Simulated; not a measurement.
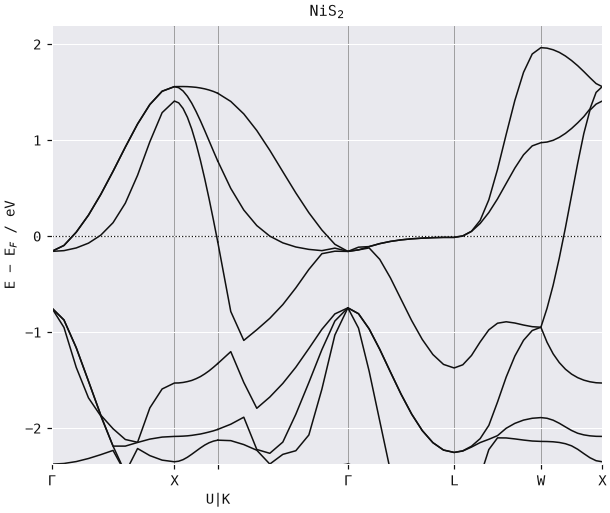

Band structure of fluorite-type NiS2, space group Fm-3m, 3 atoms in the primitive cell, relaxed with r2SCAN (cubic a = 5.679 Å). PBE, built-in PAW set, no spin polarisation, no spin-orbit coupling, 8×8×8 k mesh, 420 eV cutoff, Fermi-Dirac smearing of 0.02 eV. Energies are counted from the Fermi level.

A metal: 3 bands cross the Fermi level along this path. At X the nearest levels lie 1.53 eV below and 1.41 eV above the Fermi level.

The run has no spin polarisation, though such a crystal can be magnetic. The cell was built by a generator and needn't be a form met in nature. Bands are joined in order of energy, so crossings between the computed points show as kinks or gaps.

Timing: the PBE band structure behind this (3 atoms in its input) took 1.9 s (wall time) on 2 threads of Arm Neoverse V1, with a peak memory of 0.31 GiB. The host was shared with other jobs. The program was a development build.
